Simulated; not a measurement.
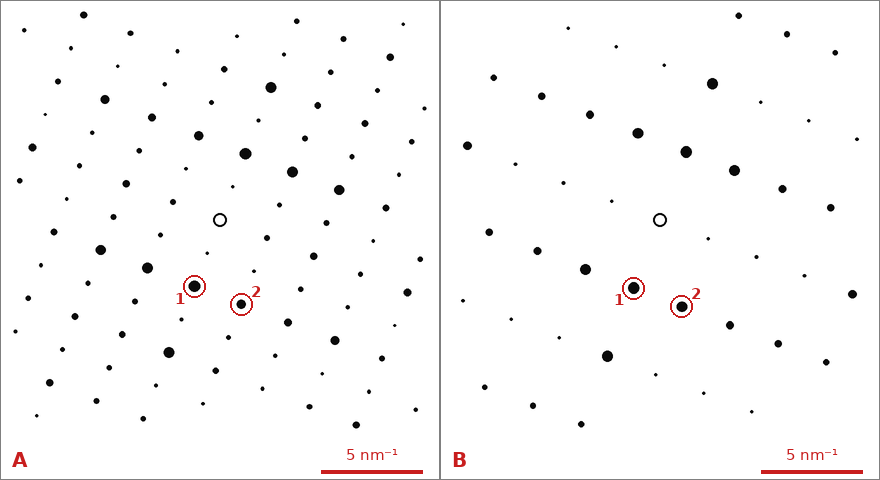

Kinematic electron diffraction patterns (120 kV, B = 0.5 Å², same scale) along [101] of the run's own cell, for the start and the end of one relaxation of Zr3Sn with the program, DFT, PAW plane waves, lda. k mesh 3×3×3. The start is a generated model structure, and the relaxation ends in the nearest stationary point of its symmetry, not necessarily the ground state. Spot 1 is 0 -2 0 and spot 2 is 1 -2 -1 in both.

Start structure:

```
CELL_PARAMETERS angstrom
5.66510 0.00148 0.00278
0.00148 5.66157 -0.00061
0.00278 -0.00061 5.66758
ATOMIC_POSITIONS crystal
Sn 0.97663 0.96372 0.02630
Sn 0.51043 0.47734 0.52929
Zr 0.26932 0.02277 0.50339
Zr 0.48801 0.76527 0.00461
Zr 0.74396 0.02107 0.43329
Zr 0.51211 0.26180 0.99274
Zr 0.00849 0.48743 0.73932
Zr 0.98333 0.52938 0.23692
```

> Which pattern belongs to the start structure, and which to the relaxed one?

A is the start: its cell gives d(1) = 2.831 Å, d(2) = 2.311 Å and an angle of 35.2°. B is the relaxed structure, with d(1) = 2.755 Å (-2.7 %), d(2) = 2.249 Å (-2.7 %) and 35.3°.

> Name reflections whose intensity changes strongly on relaxation.

2 1 -2, 2 3 -2, 1 1 -1 fade out of sight; 2 0 -2 goes from 13 to 0.28 % of the strongest spot; 2 4 -2 goes from 11 to 0.15 % of the strongest spot; 2 2 -2 goes from 56 to 23 % of the strongest spot.

> What did the relaxation do to the structure and the energy?

The volume changed by -8.0 % to 20.91 Å³ an atom; with the mean shift removed, the atoms moved by up to 0.36 Å relative to the cell; the space group went from P1 (No. 1) to Pm-3n (No. 223); the free energy fell by 240 meV an atom. Relaxed cell: a = 5.510 Å, b = 5.510 Å, c = 5.510 Å, α = 90.00°, β = 90.00°, γ = 90.00°.

Time and hardware: the run behind this (8 atoms in its input) needed 52 s on 2 threads of Arm Neoverse V2. Command: `dft run input.yaml --threads 2 --pin off --max-ram 3584MiB --backend cpu --events-out ev --progress --plain --runs-dir out`. The host was shared with other jobs. The program was a development build.
